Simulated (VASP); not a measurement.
**Workfunction calculation, with input and output: WTeSe**

- system: WTeSe (3 atoms in the cell)
- method: Kohn-Sham DFT of a periodic cell, PBEsol, VASP PAW PBE potentials, recommended (VASP 6.6.1)

The run did not end well.

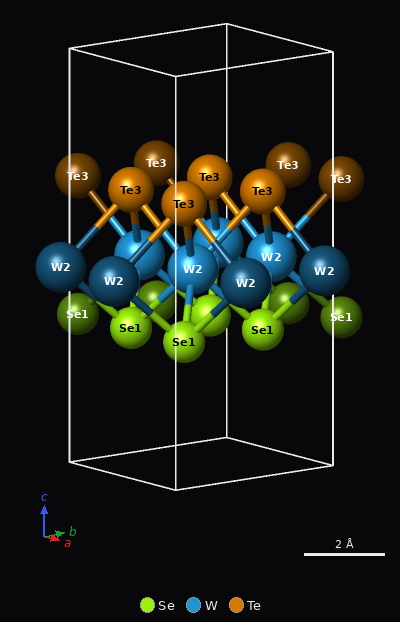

Figure 1. The input geometry (ball-and-stick view of the 2 × 2 repeat of the cell, with the vacuum cut short, seen slightly off an axis; neighbours outside the cell are drawn fainter; atoms are numbered from 1 in the order of the input). Near neighbours in the crystal (not all of them lie inside the picture): Se has 3 W at 2.53 Å; W has 3 Se at 2.53 Å and 3 Te at 2.70 Å; Te has 3 W at 2.70 Å.

INCAR
```
PREC = Accurate
ENCUT = 520
EDIFF = 1E-6
ISMEAR = 0
SIGMA = 0.03
LREAL = F
LASPH = T
NELM = 80
ALGO = Normal
ISIF = 2
LWAVE = F
LCHARG = T
LDIPOL = T
IDIPOL = 3
DIPOL = 0.5 0.5 0.499
GGA = PS
LELF = T
LVHAR = T
LVACPOTAV = T
KPAR = 4
```

KPOINTS
```
regular mesh
0
Gamma
  12 12 1
```

POSCAR
```
TeWSe                                   
1.0
    3.3462087031      0.0000000000      0.0000000000
   -1.6731043516      2.8979017462      0.0000000000
    0.0000000000      0.0000000000     19.4800000000
  Se              W               Te            
     1     1     1
Direct
     0.6666669999999968    0.3333330000000032    0.4107928289246991
     0.3333330000000032    0.6666669999999968    0.4945210618112033
     0.6666669999999968    0.3333330000000032    0.5910926792640954
```

Run on 4 threads of Intel Xeon (Granite Rapids), 192 GiB of memory available, shared host.

Command:
```bash
cat potpaw_PBE.64/Se/POTCAR potpaw_PBE.64/W_sv/POTCAR potpaw_PBE.64/Te/POTCAR > POTCAR
mpirun -np 4 vasp_std > vasp.out
```

OSZICAR
```
N       E                     dE             d eps       ncg     rms          rms(c)
DAV:   1     0.172597117731E+03    0.17260E+03   -0.13489E+04   806   0.122E+03
DAV:   2    -0.975380024889E+01   -0.18235E+03   -0.17937E+03   831   0.261E+02
DAV:   3    -0.226526328663E+02   -0.12899E+02   -0.12837E+02   908   0.684E+01
DAV:   4    -0.229173630554E+02   -0.26473E+00   -0.26437E+00   938   0.104E+01
DAV:   5    -0.229203550056E+02   -0.29920E-02   -0.29904E-02  1001   0.998E-01    0.216E+01
DAV:   6    -0.222310052224E+02    0.68935E+00   -0.37240E+00   779   0.138E+01    0.846E+00
DAV:   7    -0.221146688761E+02    0.11634E+00   -0.19123E+00   743   0.691E+00    0.327E+00
DAV:   8    -0.220423126138E+02    0.72356E-01   -0.43424E-01   728   0.416E+00    0.126E+00
DAV:   9    -0.220411715611E+02    0.11411E-02   -0.25525E-02   856   0.102E+00    0.666E-01
DAV:  10    -0.220393206163E+02    0.18509E-02   -0.96763E-03   834   0.776E-01    0.361E-01
DAV:  11    -0.220389264464E+02    0.39417E-03   -0.11188E-03   821   0.238E-01    0.894E-02
DAV:  12    -0.220389951814E+02   -0.68735E-04   -0.26524E-04   852   0.778E-02    0.633E-02
DAV:  13    -0.220390222012E+02   -0.27020E-04   -0.55344E-04   838   0.109E-01    0.219E-02
DAV:  14    -0.220390905840E+02   -0.68383E-04   -0.38520E-05   842   0.364E-02    0.360E-02
DAV:  15    -0.220392503412E+02   -0.15976E-03   -0.17215E-05   679   0.248E-02    0.267E-02
DAV:  16    -0.220393316976E+02   -0.81356E-04   -0.29333E-05   809   0.274E-02    0.574E-03
DAV:  17    -0.220393659447E+02   -0.34247E-04   -0.34663E-06   702   0.121E-02    0.448E-03
DAV:  18    -0.220393762835E+02   -0.10339E-04   -0.36640E-06   688   0.673E-03    0.373E-03
DAV:  19    -0.220393883317E+02   -0.12048E-04   -0.13393E-06   655   0.588E-03    0.232E-03
DAV:  20    -0.220393978779E+02   -0.95463E-05   -0.31498E-07   526   0.211E-03    0.133E-03
DAV:  21    -0.220394052204E+02   -0.73424E-05   -0.32466E-07   609   0.145E-03    0.907E-04
DAV:  22    -0.220394092792E+02   -0.40588E-05   -0.22104E-07   548   0.114E-03    0.477E-04
DAV:  23    -0.220394101664E+02   -0.88727E-06   -0.46371E-08   496   0.597E-04
   1 F= -.22039410E+02 E0= -.22039410E+02  d E =-.309847E-63
```

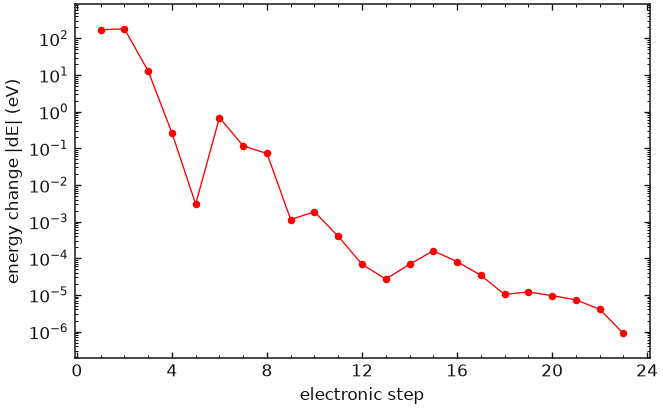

Figure 2. Convergence of the self-consistent field: energy change |dE| against the electronic step. It takes 23 electronic steps. The density is held fixed in the first few steps, and dE rises again when its update begins.

Parts of OUTCAR
```
PREC = Accurate
   ENCUT = 520
   EDIFF = 1E-6
   ISMEAR = 0
   LREAL = F
   LASPH = T
   NELM = 80
   ISIF = 2
   GGA = PS

 ion  position               nearest neighbor table
   1  0.667  0.333  0.411-   2 2.53   2 2.53   2 2.53
   2  0.333  0.667  0.495-   1 2.53   1 2.53   1 2.53   3 2.70   3 2.70   3 2.70
   3  0.667  0.333  0.591-   2 2.70   2 2.70   2 2.70

  LATTYP: Found a hexagonal cell.
 ALAT       =     3.3462087031
 C/A-ratio  =     5.8215137573

  Lattice vectors:

 A1 = (   3.3462087031,   0.0000000000,   0.0000000000)
 A2 = (  -1.6731043516,   2.8979017462,   0.0000000000)
 A3 = (   0.0000000000,   0.0000000000,  19.4800000000)

Analysis of symmetry for initial positions (statically):
=====================================================================
 Subroutine PRICEL returns:
 Original cell was already a primitive cell.

 Routine SETGRP: Setting up the symmetry group for a
 hexagonal supercell.

 Subroutine GETGRP returns: Found  6 space group operations
 (whereof  6 operations were pure point group operations)
 out of a pool of 24 trial point group operations.

The static configuration has the point symmetry C_3v.

Analysis of symmetry for dynamics (positions and initial velocities):
=====================================================================
 Subroutine PRICEL returns:
 Original cell was already a primitive cell.

 Routine SETGRP: Setting up the symmetry group for a
 hexagonal supercell.

 Subroutine GETGRP returns: Found  6 space group operations
 (whereof  6 operations were pure point group operations)
 out of a pool of 24 trial point group operations.

The dynamic configuration has the point symmetry C_3v.

 Subroutine INISYM returns: Found  6 space group operations
 (whereof  6 operations are pure point group operations),
 and found     1 'primitive' translations

----------------------------------------------------------------------------------------

                                     Primitive cell

  volume of cell :     188.8972

  direct lattice vectors                    reciprocal lattice vectors
     3.346208703  0.000000000  0.000000000     0.298845675  0.172538631  0.000000000
    -1.673104352  2.897901746  0.000000000     0.000000000  0.345077262  0.000000000
     0.000000000  0.000000000 19.480000000     0.000000000  0.000000000  0.051334702

  length of vectors
     3.346208703  3.346208706 19.480000000     0.345077262  0.345077262  0.051334702

  position of ions in fractional coordinates (direct lattice)
     0.666667000  0.333333000  0.410792829
     0.333333000  0.666667000  0.494521062
     0.666667000  0.333333000  0.591092679

  ion indices of the primitive-cell ions
   primitive index   ion index
                 1           1
                 2           2
                 3           3

----------------------------------------------------------------------------------------

 KPOINTS: regular mesh

Automatic generation of k-mesh.
 Grid dimensions read from file:
 generate k-points for:   12   12    1

 Generating k-lattice:

  Cartesian coordinates                     Fractional coordinates (reciprocal lattice)
     0.024903806  0.014378219  0.000000000     0.083333333  0.000000000  0.000000000
     0.000000000  0.028756438  0.000000000     0.000000000  0.083333333  0.000000000
     0.000000000  0.000000000  0.051334702     0.000000000  0.000000000  1.000000000

  Length of vectors
     0.028756439  0.028756438  0.051334702

  Shift w.r.t. Gamma in fractional coordinates (k-lattice)
     0.000000000  0.000000000  0.000000000

 Subroutine IBZKPT returns following result:
 ===========================================

 Found     19 irreducible k-points:

 Following reciprocal coordinates:
            Coordinates               Weight
  0.000000  0.000000  0.000000      1.000000
  0.083333 -0.000000  0.000000      6.000000
  0.166667 -0.000000  0.000000      6.000000
  0.250000  0.000000  0.000000      6.000000
  0.333333 -0.000000  0.000000      6.000000
  0.416667  0.000000  0.000000      6.000000
  0.500000  0.000000  0.000000      3.000000
  0.083333  0.083333  0.000000      6.000000
  0.166667  0.083333  0.000000     12.000000
  0.250000  0.083333  0.000000     12.000000
  0.333333  0.083333  0.000000     12.000000
  0.416667  0.083333  0.000000     12.000000
  0.166667  0.166667  0.000000      6.000000
  0.250000  0.166667  0.000000     12.000000
  0.333333  0.166667  0.000000     12.000000
  0.416667  0.166667  0.000000      6.000000
  0.250000  0.250000  0.000000      6.000000
  0.333333  0.250000  0.000000     12.000000
  0.333333  0.333333  0.000000      2.000000
   k-points           NKPTS =     19   k-points in BZ     NKDIM =     19   number of bands    NBANDS=     17
   number of dos      NEDOS =    301   number of ions     NIONS =      3
   total plane-waves  NPLWV = 117600
   dimension x,y,z NGX =    28 NGY =   28 NGZ =  150
   dimension x,y,z NGXF=    56 NGYF=   56 NGZF=  300
   ions per type =               1   1   1
   NGX,Y,Z   is equivalent  to a cutoff of  13.91, 13.91, 12.80 a.u.
   NGXF,Y,Z  is equivalent  to a cutoff of  27.82, 27.82, 25.60 a.u.
 SYSTEM =  unknown system
   PREC   = accura    normal or accurate (medium, high low for compatibility)
   ISTART =      0    job   : 0-new  1-cont  2-samecut
   ICHARG =      2    charge: 1-file 2-atom 10-const
   ISPIN  =      1    spin polarized calculation?
   LNONCOLLINEAR =      F non collinear calculations
   LSORBIT =      F    spin-orbit coupling
   LASPH  =      T    aspherical Exc in radial PAW
   ENCUT  =  520.0 eV  38.22 Ry    6.18 a.u.   6.22  6.22 36.22*2*pi/ulx,y,z
   NELM   =     80;   NELMIN=  2; NELMDL= -5     # of ELM steps
   EDIFF  = 0.1E-05   stopping-criterion for ELM
   LREAL  =      F    real-space projection
   EDIFFG = 0.1E-04   stopping-criterion for IOM
   NSW    =      0    number of steps for IOM
   IBRION =     -1    ionic relax: 0-MD 1-quasi-New 2-CG
   NFREE  =      0    steps in history (QN), initial steepest desc. (CG)
   ISIF   =      2    stress and relaxation
   ISYM   =      2    0-nonsym 1-usesym 2-fastsym
   POTIM  = 0.5000    time-step for ionic-motion
   TEBEG  =    0.0;   TEEND  =   0.0 temperature during run
   PSTRESS=    0.0 pullay stress
   NELECT =      26.0000    total number of electrons
   NUPDOWN=      -1.0000    fix difference up-down
   EMIN   =  10.00;   EMAX   =-10.00  energy-range for DOS
   EFERMI =   0.00;   METHOD = LEGACY
   ISMEAR =     0;   SIGMA  =   0.03  broadening in eV -4-tet -1-fermi 0-gaus
   EFERMI_NEDOS =   21; number of points for ismear=-14 and -15
   IALGO  =     38    algorithm
   IMIX   =      4    mixing-type and parameters
     AMIX     =   0.40;   BMIX     =  1.00
     AMIX_MAG =   1.60;   BMIX_MAG =  1.00
  volume/ion in A,a.u.               =      62.97       424.91
  Fermi-wavevector in a.u.,A,eV,Ry     =   0.845261  1.597311  9.720898  0.714466
  Thomas-Fermi vector in A             =   1.960421
   LORBIT       =      0    0 simple, 1 ext, 2 COOP (PROOUT), +10 PAW based schemes
   GGA     = PS    functional components
   LHFCALC =     F    Hartree Fock is set to
   AEXX    =    0.0000 exact exchange contribution
   IVDW    =     0    specifies the selected vdW correction
   LEPSILON=     F    determine dielectric tensor
   LRPA    =     F    only Hartree local field effects (RPA)
 non-spin polarized calculation
 Gauss-broadening in eV      SIGMA  =   0.03
  energy-cutoff  :      520.00
  volume of cell :      188.90
 maximum number of plane-waves:      5113
 NGX is ok and might be reduce to    28
   NGX = 13   NGY = 13   NGZ = 73

 dipolmoment           0.000000      0.000000      0.000016 electrons x Angstroem

 number of electron      26.0000000 magnetization

 dipolmoment           0.000000      0.000000     -0.036294 electrons x Angstroem

 Free energy of the ion-electron system (eV)
  ---------------------------------------------------
  ext. energy  EPLUGINS =         0.00000000
  ---------------------------------------------------
  free energy    TOTEN  =       -22.03941017 eV

  energy without entropy =      -22.03941017  energy(sigma->0) =      -22.03941017

 E-fermi :  -0.3812     XC(G=0):  -4.3200     alpha+bet : -4.5630

 val. band max:       -0.7335069934   @ k =   0.3333   0.3333   0.0000
 cond. band min:       0.7577206691   @ k =   0.1667   0.1667   0.0000
 fundamental gap:      1.4912276625
 Fermi energy:        -0.3812413924

 k-point     1 :       0.0000    0.0000    0.0000
  band No.  band energies     occupation
      1     -74.5083      2.00000
      2     -38.7911      2.00000
      3     -38.6408      2.00000
      4     -38.6407      2.00000
      5     -14.9931      2.00000
      6     -13.5391      2.00000
      7      -6.8010      2.00000
      8      -3.1827      2.00000
      9      -2.8337      2.00000
     10      -2.8337      2.00000
     11      -1.4286      2.00000
     12      -1.4286      2.00000
     13      -1.1001      2.00000
     14       2.3644      0.00000
     15       2.3644      0.00000
     16       3.2534      0.00000
     17       3.2690      0.00000

 k-point     2 :       0.0833   -0.0000    0.0000
  band No.  band energies     occupation
      1     -74.5078      2.00000
      2     -38.7885      2.00000
      3     -38.6540      2.00000
      4     -38.6439      2.00000
      5     -14.8942      2.00000
      6     -13.4598      2.00000
      7      -6.6674      2.00000
      8      -3.4084      2.00000
      9      -2.9491      2.00000
     10      -2.7684      2.00000
     11      -1.6027      2.00000
     12      -1.5614      2.00000
     13      -1.0644      2.00000
     14       2.0469      0.00000
     15       2.4083      0.00000
     16       2.6086      0.00000
     17       3.1652      0.00000

 k-point     3 :       0.1667   -0.0000    0.0000
  band No.  band energies     occupation
      1     -74.5063      2.00000
      2     -38.7815      2.00000
      3     -38.6899      2.00000
      4     -38.6523      2.00000
      5     -14.6151      2.00000
      6     -13.2224      2.00000
      7      -6.2922      2.00000
      8      -4.0002      2.00000
      9      -3.3300      2.00000
     10      -2.6755      2.00000
     11      -1.9749      2.00000
     12      -1.7707      2.00000
     13      -1.1976      2.00000
     14       1.4690      0.00000
     15       1.9663      0.00000
     16       2.2290      0.00000
     17       3.2067      0.00000

 k-point     4 :       0.2500    0.0000    0.0000
  band No.  band energies     occupation
      1     -74.5043      2.00000
      2     -38.7719      2.00000
      3     -38.7385      2.00000
      4     -38.6639      2.00000
      5     -14.2118      2.00000
      6     -12.8299      2.00000
      7      -5.8008      2.00000
      8      -4.7538      2.00000
      9      -4.0466      2.00000
     10      -2.8313      2.00000
     11      -2.3970      2.00000
     12      -1.6720      2.00000
     13      -1.5716      2.00000
     14       1.0140      0.00000
     15       1.8589      0.00000
     16       2.1306      0.00000
     17       3.4341      0.00000

 k-point     5 :       0.3333   -0.0000    0.0000
  band No.  band energies     occupation
      1     -74.5023      2.00000
      2     -38.7868      2.00000
      3     -38.7622      2.00000
      4     -38.6754      2.00000
      5     -13.7817      2.00000
      6     -12.3056      2.00000
      7      -5.9473      2.00000
      8      -5.0678      2.00000
      9      -4.8487      2.00000
     10      -3.1267      2.00000
     11      -2.6720      2.00000
     12      -1.8692      2.00000
     13      -1.3801      2.00000
     14       1.0839      0.00000
     15       1.6331      0.00000
     16       2.5474      0.00000
     17       3.5989      0.00000

 [... the levels of 13 k-points are left out ...]

 k-point    19 :       0.3333    0.3333    0.0000
  band No.  band energies     occupation
      1     -74.4992      2.00000
      2     -38.7861      2.00000
      3     -38.7660      2.00000
      4     -38.7478      2.00000
      5     -13.1066      2.00000
      6     -11.0827      2.00000
      7      -6.0141      2.00000
      8      -5.9646      2.00000
      9      -5.0868      2.00000
     10      -4.1379      2.00000
     11      -4.1094      2.00000
     12      -2.8339      2.00000
     13      -0.7335      2.00000
     14       0.8988      0.00000
     15       1.6498      0.00000
     16       2.7198      0.00000
     17       4.0057      0.00000

------------------------ aborting loop because EDIFF is reached ----------------------------------------

  FORCE on cell =-STRESS in cart. coord.  units (eV):
  Direction    XX          YY          ZZ          XY          YZ          ZX
  --------------------------------------------------------------------------------------
  -------------------------------------------------------------------------------------
  Total        1.0113341      1.0113341      0.2568442     -0.0000000      0.0000000     -0.0000000
  in kB        8.5778729      8.5778729      2.1784856     -0.0000000      0.0000000     -0.0000000
  external PRESSURE =       6.4447438 kB  Pullay stress =       0.0000000 kB

 VOLUME and BASIS-vectors are now :
 -----------------------------------------------------------------------------
  energy-cutoff  :      520.00
  volume of cell :      188.90
      direct lattice vectors                 reciprocal lattice vectors
     3.346208703  0.000000000  0.000000000     0.298845675  0.172538631  0.000000000
    -1.673104352  2.897901746  0.000000000     0.000000000  0.345077262  0.000000000
     0.000000000  0.000000000 19.480000000     0.000000000  0.000000000  0.051334702

 POSITION                                       TOTAL-FORCE (eV/Angst)
 -----------------------------------------------------------------------------------
      1.67311      0.96597      8.00224        -0.000000      0.000000     -0.075650
     -0.00000      1.93194      9.63327         0.000000     -0.000000     -0.001717
      1.67311      0.96597     11.51449        -0.000000      0.000000      0.077367
 -----------------------------------------------------------------------------------
    total drift:                                0.000963     -0.000556     -0.000187

  FREE ENERGIE OF THE ION-ELECTRON SYSTEM (eV)
  ---------------------------------------------------
  free  energy   TOTEN  =       -22.0394101664 eV

  energy  without entropy=      -22.0394101664  energy(sigma->0) =      -22.03941017

 vacuum level on the upper side and lower side of the slab         3.902         4.580
```

Outcome

```json
{"quantity": "outcome", "value": "ended with an error"}
{"quantity": "wall time", "value": "50 s (CPU time 2.8 min)"}
```

Diagnosis

The run ended with an error. Further notes kept with the run: ELF: KPAR>1 not implemented, sorry. ---->  I REFUSE TO CONTINUE WITH THIS SICK JOB ... BYE!!! <----.
